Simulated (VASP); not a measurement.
# graphene: binding and level alignment on metals, part 2 of 3

Does the doping of graphene follow the work function of the metal under it?

VASP 6.6.1, plane waves and PAW; the level of theory is named at each step.

So far: Starting point; Relax the free sheet, PBE; Levels of the free sheet, PBE; Relax the metal slab, PBE.

**5. Work function of the metal, PBE**

Level: PBE with D3(BJ); plane waves and PAW (Re).

File INCAR:

```
SYSTEM = Re
PREC = Normal
ENCUT = 400
EDIFF = 1E-06
NELM = 120
ISMEAR = 1
SIGMA = 0.1
LREAL = Auto
ALGO = Fast
GGA = PE
IVDW = 12
NBANDS = 54
LASPH = .TRUE.
LORBIT = 11
LWAVE = .FALSE.
LCHARG = .FALSE.
KPAR = 4
IDIPOL = 3
LDIPOL = .TRUE.
DIPOL = 0.5 0.5 0.425
LVHAR = .TRUE.
LVACPOTAV = .TRUE.
NEDOS = 1500
```

File POSCAR:

```
Re
1.0
    4.9263516950      0.0000000000      0.0000000000
   -2.4631758470      4.2663457160      0.0000000000
    0.0000000000      0.0000000000     26.5259906750
Re
12
Selective dynamics
Direct
    0.0000000000      0.0000000000      0.3015909980  F F F
    0.3333330000      0.6666670000      0.3015909980  F F F
    0.6666670000      0.3333330000      0.3015909980  F F F
    0.3333333330      0.3333333330      0.3835985000  F F F
    0.6666663330      0.0000003330      0.3835985000  F F F
    0.0000003330      0.6666663330      0.3835985000  F F F
    0.0000000000      0.0000000000      0.4691655718  T T T
    0.3333330000      0.6666670000      0.4691655718  T T T
    0.6666670000      0.3333330000      0.4691655718  T T T
    0.3333333330      0.3333333330      0.5465815332  T T T
    0.6666663330      0.0000003330      0.5465815332  T T T
    0.0000003330      0.6666663330      0.5465815332  T T T
```

File KPOINTS:

```
Automatic mesh
0
Gamma
9 9 1
0 0 0
```

PAW data sets: Re (PBE family, release 64).

Run with:

```sh
mpirun -np 4 vasp_std
```

Log:

```text
[... set-up lines as in an earlier step ...]
 entering main loop
       N       E                     dE             d eps       ncg     rms          rms(c)
DAV:   1     0.965561750176E+03    0.96556E+03   -0.23073E+04  1944   0.127E+03
DAV:   2     0.144211242638E+03   -0.82135E+03   -0.74709E+03  2344   0.144E+03
DAV:   3    -0.838517840276E+02   -0.22806E+03   -0.20621E+03  2202   0.572E+02
DAV:   4    -0.136912895715E+03   -0.53061E+02   -0.48208E+02  2328   0.234E+02
[...]
RMM:  50    -0.141589716691E+03   -0.34024E-05   -0.44945E-06  1230   0.428E-02    0.421E-02
RMM:  51    -0.141589714632E+03    0.20583E-05   -0.26414E-06  1189   0.609E-02    0.602E-02
RMM:  52    -0.141589715232E+03   -0.59914E-06   -0.26079E-06  1179   0.496E-02
 [... a notice as in an earlier step ...]

   1 F= -.14695637E+03 E0= -.14695307E+03  d E =-.990117E-02
```

Wall time 2 min (4 MPI ranks of Intel Xeon 6975P-C (Granite Rapids), shared host); peak memory 1.5 GiB; 6.5 min of CPU time.

OUTCAR, selected parts (step 5):

```text
 Edisp (eV)   -5.36666

  Total     -34.79130   -34.79130   -10.95071    -0.00000     0.00000     0.00000
  in kB     -99.98345   -99.98345   -31.47022    -0.00000     0.00000     0.00000
  external pressure =      -77.15 kB  Pullay stress =        0.00 kB

 POSITION                                       TOTAL-FORCE (eV/Angst)
 -----------------------------------------------------------------------------------
      0.00000      0.00000      8.00000         0.000000     -0.000000      1.522923
     -0.00000      2.84423      8.00000         0.000000      0.000000      1.522923
      2.46318      1.42211      8.00000         0.000000      0.000000      1.522923
      0.82106      1.42212     10.17533        -0.000000     -0.000000     -1.421999
      3.28423      0.00000     10.17533        -0.000000     -0.000000     -1.421999
     -1.64211      2.84423     10.17533        -0.000000     -0.000000     -1.421999
      0.00000      0.00000     12.44508        -0.000000     -0.000000     -0.097395
     -0.00000      2.84423     12.44508        -0.000000     -0.000000     -0.097395
      2.46318      1.42211     12.44508         0.000000     -0.000000     -0.097395
      0.82106      1.42212     14.49862        -0.000000      0.000000     -0.003530
      3.28423      0.00000     14.49862        -0.000000     -0.000000     -0.003530
     -1.64211      2.84423     14.49862         0.000000     -0.000000     -0.003530
 -----------------------------------------------------------------------------------
    total drift:                                0.000000      0.000000     -0.395640

  FREE ENERGIE OF THE ION-ELECTRON SYSTEM (eV)
  ---------------------------------------------------
  free  energy   TOTEN  =      -146.9563748073 eV

  energy  without entropy=     -146.9464736421  energy(sigma->0) =     -146.95307442

[... 1 part as in an earlier step ...]

[... 2 further parts left out ...]
[key lines of the parts left out:]
E-fermi :  -0.8252
```

Read from the output:

```
energy(sigma→0) of the program      : -146.9531 eV
work function, upper and lower side : 4.85, 5.00 eV
```

VASP warns that it found no field-free region by its own threshold; the planar potential, read 60 % of the way from the top atom to the cell's edge, stands at 4.85 eV above the Fermi level.

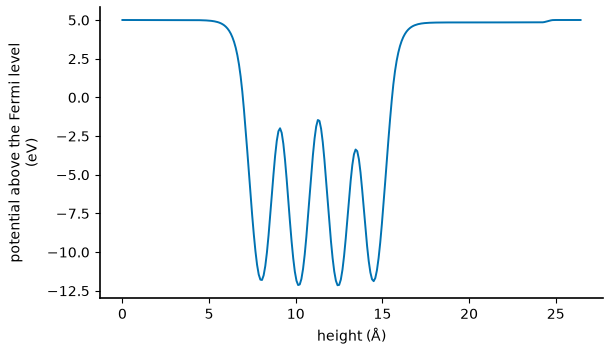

Planar average of the electrostatic potential. The step near the cell's edge is that of the dipole correction.

**6. Relax the contact, PBE**

The sheet is set on the slab and relaxes with the two upper layers.

Level: PBE with D3(BJ); plane waves and PAW (Re, C).

System, named by how it was started: graphene on Re. The cell holds 20 atoms: 12 Re and 8 C. Its edges and angles: a = 4.926 Å, b = 4.926 Å, c = 26.526 Å, α = 90.0°, β = 90.0°, γ = 120.0°. It derives from C. Graphene on 4 layers of Re, the metal strained to the sheet. Vacuum lies along c.

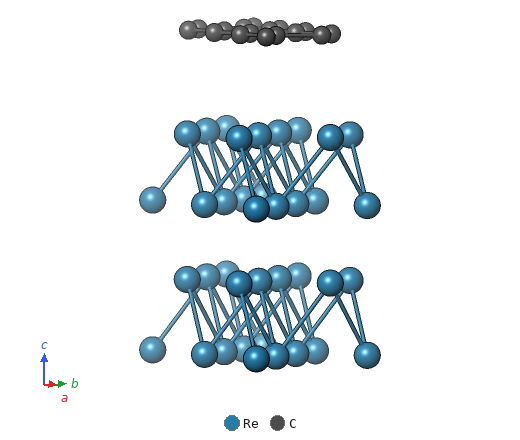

The cell at the end of this step (rhenium blue, carbon dark grey). 2×1×1 cells are drawn. Some periodic images of atoms are drawn too.

File INCAR:

```
SYSTEM = Re3C2
PREC = Normal
ENCUT = 400
EDIFF = 1E-05
NELM = 120
ISMEAR = 1
SIGMA = 0.1
LREAL = Auto
ALGO = Fast
GGA = PE
IVDW = 12
NBANDS = 78
LASPH = .TRUE.
LORBIT = 11
LWAVE = .FALSE.
LCHARG = .FALSE.
KPAR = 4
IBRION = 2
NSW = 50
ISIF = 2
EDIFFG = -0.03
POTIM = 0.5
MAXMIX = 40
IDIPOL = 3
LDIPOL = .TRUE.
DIPOL = 0.5 0.5 0.519
```

File POSCAR:

```
Re3C2
1.0
    4.9263516950      0.0000000000      0.0000000000
   -2.4631758470      4.2663457160      0.0000000000
    0.0000000000      0.0000000000     26.5259906750
Re C
12 8
Selective dynamics
Direct
    0.0000000000      0.0000000000      0.3015909980  F F F
    0.3333330000      0.6666670000      0.3015909980  F F F
    0.6666670000      0.3333330000      0.3015909980  F F F
    0.3333333330      0.3333333330      0.3835985000  F F F
    0.6666663330      0.0000003330      0.3835985000  F F F
    0.0000003330      0.6666663330      0.3835985000  F F F
    0.0000000000      0.0000000000      0.4691655720  T T T
    0.3333330000      0.6666670000      0.4691655720  T T T
    0.6666670000      0.3333330000      0.4691655720  T T T
    0.3333333330      0.3333333330      0.5465815330  T T T
    0.6666663330      0.0000003330      0.5465815330  T T T
    0.0000003330      0.6666663330      0.5465815330  T T T
    0.1666666670      0.3333333330      0.6596781570  T T T
    0.1666666670      0.8333333330      0.6596781570  T T T
    0.6666666670      0.3333333330      0.6596781570  T T T
    0.6666666670      0.8333333330      0.6596781570  T T T
    0.3333333330      0.1666666670      0.6596781570  T T T
    0.3333333330      0.6666666670      0.6596781570  T T T
    0.8333333330      0.1666666670      0.6596781570  T T T
    0.8333333330      0.6666666670      0.6596781570  T T T
```

File KPOINTS:

```
Automatic mesh
0
Gamma
6 6 1
0 0 0
```

The projector-augmented-wave data sets are Re and C (PBE family, release 64).

Run with:

```sh
mpirun -np 4 vasp_std
```

Log:

```text
[banner, memory and clock lines left out]
running    4 mpi-ranks, on    1 nodes
[...]
LDA part: xc-table for (Slater+PW92), standard interpolation
 POSCAR, INCAR and KPOINTS ok, starting setup
[...]
entering main loop
       N       E                     dE             d eps       ncg     rms          rms(c)
DAV:   1     0.153782365299E+04    0.15378E+04   -0.33544E+04  1638   0.127E+03
DAV:   2     0.197434451825E+03   -0.13404E+04   -0.12098E+04  1998   0.139E+03
DAV:   3    -0.161743928410E+03   -0.35918E+03   -0.33733E+03  2168   0.590E+02
DAV:   4    -0.221205298284E+03   -0.59461E+02   -0.55401E+02  1984   0.304E+02
[...]
RMM:  42    -0.215311260885E+03   -0.60190E-04   -0.41317E-05   864   0.155E-01    0.145E+00
RMM:  43    -0.215311278752E+03   -0.17867E-04   -0.50099E-05   919   0.142E-01    0.150E+00
RMM:  44    -0.215311288370E+03   -0.96183E-05   -0.40042E-05   905   0.114E-01
   1 F= -.22232906E+03 E0= -.22232768E+03  d E =-.222329E+03
[... from here on, the cycles between the ionic steps are left out ...]
   2 F= -.22232139E+03 E0= -.22232001E+03  d E =0.767342E-02
   3 F= -.22233073E+03 E0= -.22232900E+03  d E =-.166793E-02
   4 F= -.22233138E+03 E0= -.22232967E+03  d E =-.653016E-03
   5 F= -.22233154E+03 E0= -.22232983E+03  d E =-.817584E-03
   6 F= -.22233154E+03 E0= -.22232983E+03  d E =-.810885E-03
   7 F= -.22233217E+03 E0= -.22233039E+03  d E =-.627723E-03
   8 F= -.22233218E+03 E0= -.22233043E+03  d E =-.640806E-03
   9 F= -.22233218E+03 E0= -.22233043E+03  d E =-.644148E-03
  10 F= -.22233218E+03 E0= -.22233043E+03  d E =-.644791E-03
  11 F= -.22233225E+03 E0= -.22233044E+03  d E =-.683138E-04
  12 F= -.22233239E+03 E0= -.22233062E+03  d E =-.209671E-03
  13 F= -.22233239E+03 E0= -.22233060E+03  d E =-.205508E-03
  14 F= -.22233240E+03 E0= -.22233062E+03  d E =-.214696E-03
  15 F= -.22233248E+03 E0= -.22233065E+03  d E =-.835413E-04
  16 F= -.22233253E+03 E0= -.22233069E+03  d E =-.132347E-03
  17 F= -.22233261E+03 E0= -.22233079E+03  d E =-.786661E-04
  18 F= -.22233263E+03 E0= -.22233080E+03  d E =-.958371E-04
[...]
reached required accuracy - stopping structural energy minimisation
```

Run time: 4 min. Hardware: 4 MPI ranks; peak memory 1.6 GiB.

OUTCAR, selected parts (step 6):

```text
 Edisp (eV)   -7.01813

 Edisp (eV)   -7.01815

  Total     -32.65699   -32.65699   -11.43405    -0.00000    -0.00000     0.00000
  in kB     -93.84988   -93.84988   -32.85926    -0.00000    -0.00000     0.00000
  external pressure =      -73.52 kB  Pullay stress =        0.00 kB

 POSITION                                       TOTAL-FORCE (eV/Angst)
 -----------------------------------------------------------------------------------
      0.00000      0.00000      8.00000        -0.000000     -0.000000      1.501571
     -0.00000      2.84423      8.00000        -0.000000     -0.000000      1.504707
      2.46318      1.42211      8.00000        -0.000000     -0.000000      1.504707
      0.82106      1.42212     10.17533        -0.001847     -0.003200     -1.541771
      3.28423      0.00000     10.17533         0.003695     -0.000000     -1.541771
     -1.64211      2.84423     10.17533        -0.001847      0.003200     -1.541771
      0.00000      0.00000     12.44068        -0.000000     -0.000000      0.017158
     -0.00000      2.84423     12.44369        -0.000000     -0.000000     -0.011180
      2.46318      1.42211     12.44369        -0.000000     -0.000000     -0.011180
      0.81761      1.41614     14.49067         0.003899      0.006754     -0.013463
      3.29113      0.00000     14.49067        -0.007798     -0.000000     -0.013463
     -1.64556      2.85020     14.49067         0.003899     -0.006754     -0.013463
      0.00176      1.42244     17.50212         0.011653     -0.003224      0.023718
     -1.23219      3.55360     17.50212        -0.008619     -0.008480      0.023718
[...]
-----------------------------------------------------------------------------------
    total drift:                                0.000009      0.000016     -0.387448

  FREE ENERGIE OF THE ION-ELECTRON SYSTEM (eV)
  ---------------------------------------------------
  free  energy   TOTEN  =      -222.3326251211 eV

  energy  without entropy=     -222.3271552547  energy(sigma->0) =     -222.33080183

[... 2 parts as in an earlier step ...]

[... 2 further parts left out ...]
[key lines of the parts left out:]
E-fermi :   0.8781
```

Numbers from this step:

- energy(sigma→0) of the program: -222.3308 eV
- ionic steps: 18

**7. Levels of the contact, PBE**

The shift of the core potential in the sheet carries its free levels over.

Level: PBE with D3(BJ); plane waves and PAW (Re, C).

File INCAR:

```
SYSTEM = Re3C2
PREC = Normal
ENCUT = 400
EDIFF = 1E-06
NELM = 120
ISMEAR = 1
SIGMA = 0.1
LREAL = .FALSE.
ALGO = Fast
GGA = PE
IVDW = 12
NBANDS = 102
LASPH = .TRUE.
LORBIT = 11
LWAVE = .FALSE.
LCHARG = .TRUE.
KPAR = 4
IDIPOL = 3
LDIPOL = .TRUE.
DIPOL = 0.5 0.5 0.519
LVHAR = .TRUE.
LVACPOTAV = .TRUE.
NEDOS = 1500
```

File POSCAR:

```
Re3C2
1.0
    4.9263516950      0.0000000000      0.0000000000
   -2.4631758470      4.2663457160      0.0000000000
    0.0000000000      0.0000000000     26.5259906750
Re C
12 8
Selective dynamics
Direct
    0.0000000000      0.0000000000      0.3015909980  F F F
    0.3333330000      0.6666670000      0.3015909980  F F F
    0.6666670000      0.3333330000      0.3015909980  F F F
    0.3333333330      0.3333333330      0.3835985000  F F F
    0.6666663330      0.0000003330      0.3835985000  F F F
    0.0000003330      0.6666663330      0.3835985000  F F F
    0.0000000000      0.0000000000      0.4689997098  T T T
    0.3333330000      0.6666670000      0.4691132178  T T T
    0.6666670000      0.3333330000      0.4691132178  T T T
    0.3319330623      0.3319330623      0.5462819613  T T T
    0.6680666037      0.0000003330      0.5462819613  T T T
    0.0000003330      0.6680666037      0.5462819613  T T T
    0.1670614336      0.3334085586      0.6598103857  T T T
    0.1663471260      0.8329385664      0.6598103857  T T T
    0.6666666670      0.3333333330      0.6600354719  T T T
    0.6665914414      0.8336528740      0.6598103857  T T T
    0.3334085586      0.1670614336      0.6598103857  T T T
    0.3333333330      0.6666666670      0.6600354719  T T T
    0.8329385664      0.1663471260      0.6598103857  T T T
    0.8336528740      0.6665914414      0.6598103857  T T T
```

File KPOINTS:

```
Automatic mesh
0
Gamma
9 9 1
0 0 0
```

Run with:

```sh
mpirun -np 4 vasp_std
```

Log:

```text
[banner, memory and clock lines left out]
running    4 mpi-ranks, on    1 nodes
[...]
|                                                                             |
|               ----> ADVICE to this user running VASP <----                  |
|                                                                             |
|     You have a (more or less) 'large supercell' and for larger cells it     |
|     might be more efficient to use real-space projection operators.         |
|     Therefore, try LREAL= Auto in the INCAR file.                           |
|     Mind: For very accurate calculation, you might also keep the            |
|     reciprocal projection scheme (i.e. LREAL=.FALSE.).                      |
|                                                                             |

 LDA part: xc-table for (Slater+PW92), standard interpolation
 POSCAR, INCAR and KPOINTS ok, starting setup
[...]
entering main loop
       N       E                     dE             d eps       ncg     rms          rms(c)
DAV:   1     0.136144105477E+04    0.13614E+04   -0.32840E+04  3734   0.968E+02
DAV:   2     0.988524847312E+02   -0.12626E+04   -0.10343E+04  4392   0.914E+02
DAV:   3    -0.182747550482E+03   -0.28160E+03   -0.24940E+03  4888   0.454E+02
DAV:   4    -0.227800879487E+03   -0.45053E+02   -0.41566E+02  4784   0.220E+02
[...]
RMM:  40    -0.215258998617E+03   -0.12903E-05    0.15681E-08  2225   0.300E-02    0.196E-02
RMM:  41    -0.215259000093E+03   -0.14765E-05   -0.28900E-06  2475   0.363E-02    0.876E-03
RMM:  42    -0.215258999584E+03    0.50899E-06   -0.25012E-06  2337   0.228E-02
 [... a notice as in an earlier step ...]

   1 F= -.22227715E+03 E0= -.22227549E+03  d E =-.500126E-02
```

Wall time 3.4 min (4 MPI ranks); peak memory 2 GiB; 14 min of CPU time.

OUTCAR, selected parts (step 7):

```text
 Edisp (eV)   -7.01815

  Total     -31.32546   -31.32546   -13.06236    -0.00000     0.00000    -0.00000
  in kB     -90.02330   -90.02330   -37.53868    -0.00000     0.00000    -0.00000
  external pressure =      -72.53 kB  Pullay stress =        0.00 kB

 POSITION                                       TOTAL-FORCE (eV/Angst)
 -----------------------------------------------------------------------------------
      0.00000      0.00000      8.00000        -0.000000     -0.000000      1.612853
     -0.00000      2.84423      8.00000        -0.000000     -0.000000      1.614978
      2.46318      1.42211      8.00000        -0.000000     -0.000000      1.614978
      0.82106      1.42212     10.17533        -0.002645     -0.004582     -1.557644
      3.28423      0.00000     10.17533         0.005290     -0.000000     -1.557644
     -1.64211      2.84423     10.17533        -0.002645      0.004582     -1.557644
      0.00000      0.00000     12.44068        -0.000000     -0.000000      0.046328
     -0.00000      2.84423     12.44369        -0.000000     -0.000000      0.050050
      2.46318      1.42211     12.44369        -0.000000     -0.000000      0.050050
      0.81761      1.41614     14.49067         0.015861      0.027472     -0.086725
      3.29113      0.00000     14.49067        -0.031722     -0.000000     -0.086725
     -1.64556      2.85020     14.49067         0.015861     -0.027472     -0.086725
      0.00176      1.42244     17.50212         0.028464     -0.001538     -0.003219
     -1.23219      3.55360     17.50212        -0.015564     -0.023881     -0.003219
[...]
-----------------------------------------------------------------------------------
    total drift:                                0.000011      0.000018      0.004031

  FREE ENERGIE OF THE ION-ELECTRON SYSTEM (eV)
  ---------------------------------------------------
  free  energy   TOTEN  =      -222.2771534691 eV

  energy  without entropy=     -222.2721522073  energy(sigma->0) =     -222.27548638

[... 1 part as in an earlier step ...]

[... 2 further parts left out ...]
[key lines of the parts left out:]
E-fermi :   0.9022
```

This run gave:

- energy(sigma→0) of the program: -222.2755 eV
- work function, upper and lower side: 3.59, 4.86 eV

VASP warns that it found no field-free region by its own threshold; the planar potential, read 60 % of the way from the top atom to the cell's edge, stands at 3.59 eV above the Fermi level.

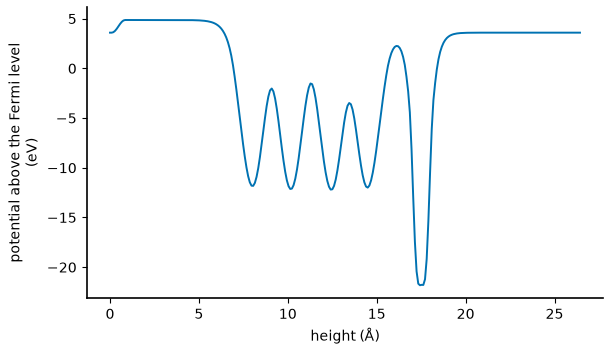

Planar average of the electrostatic potential. The step near the cell's edge is that of the dipole correction.

(Part 2 of 3 ends here.)

[Lines on the potential files, build, host, timing and source positions are cut from VASP's logs without a mark.]

[Logs are printed without paths, hosts, clocks, repeated set-up lines and the standing remarks that a program may print on its own settings, such as how far it seeks lower states.]

[Hosts, paths, dates, database ids (printed as entryN), source tags and the programs' standing remarks are cut or masked in the printed files.]

[In band tables of VASP the shares of atoms and orbitals are scaled to a sum of 1 inside the atoms' spheres.]
